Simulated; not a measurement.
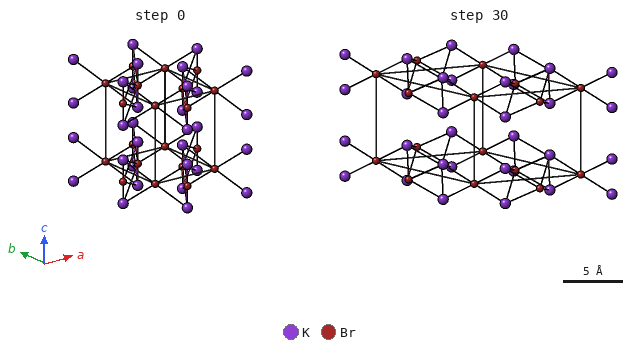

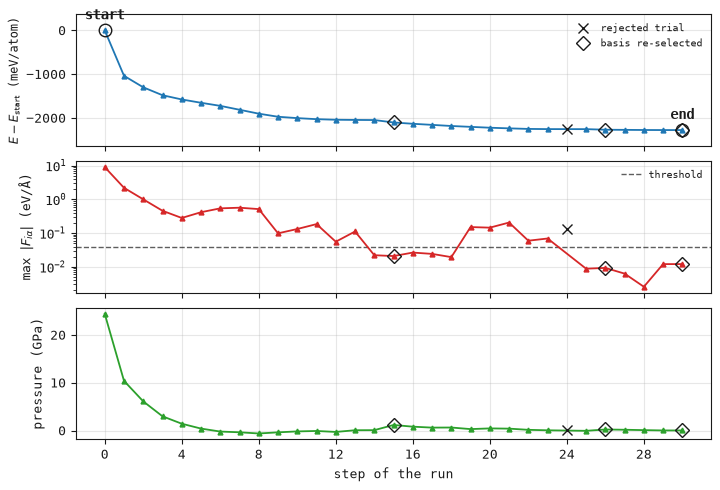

First and last geometry of a relaxation of solid K₄Br₃ (a generated structure, set up in Cmmm) (coarse preliminary run), with the history of the run. Style: ball-and-stick. Shown: the cell of the calculation, from a free direction.

The calculation used an electronic-structure code, DFT PBE, scalar-relativistic, plane waves, PAW. Settings: plane-wave cutoff 420 eV; k-point mesh 4 × 4 × 2; occupations gaussian; smearing width 0.1 eV; no spin polarisation; cell and atoms relaxed; force threshold 0.04 eV/Å; at most 70 steps.

Read the history and describe the run.

It converged. The energy falls by 2276 meV per atom in 26 accepted moves (30 points after the start). The largest force component goes from 9 to 0.012 eV/Å. The pressure goes from 24.41 to 0.02 GPa. The line search rejected the trial step at point 24 of the run, counted from 0. At 3 points the geometry stayed and the basis and grid were re-selected for the new cell (energy shift of 55.1 meV per atom at most each time). The largest moves relative to the cell, 2.62 Å, are those of K atoms. By element the largest moves are K 2.62 Å, Br 0.45 Å. The volume changes by +80.7 %, with a = b 5.723 → 9.329 Å (+63.0 %), c 7.814 → 8.650 Å (+10.7 %), γ 111.8° → 145.2°. Among the contacts that change: Br–Br 2.799 → 5.707 Å, K–K 3.469 → 5.145 Å, Br–K 2.173 → 3.480 Å, K–K 3.317 → 4.476 Å. Among the angles between lasting bonds that change: K–Br–K 179.6° → 60.5°, K–Br–K 56.7° → 82.2°, Br–K–Br 59.6° → 80.7°. The space group stays Cmmm (No. 65). Cost: 2.6 min on 1 thread of AMD EPYC 9R14 (Zen 4), with other jobs on the host, peak memory 0.73 GiB.

Limits of the set-up: the k-point mesh may be coarse for a cell with partly filled bands; without a dispersion correction the spacing of layers or molecules that only dispersion holds together is unreliable.
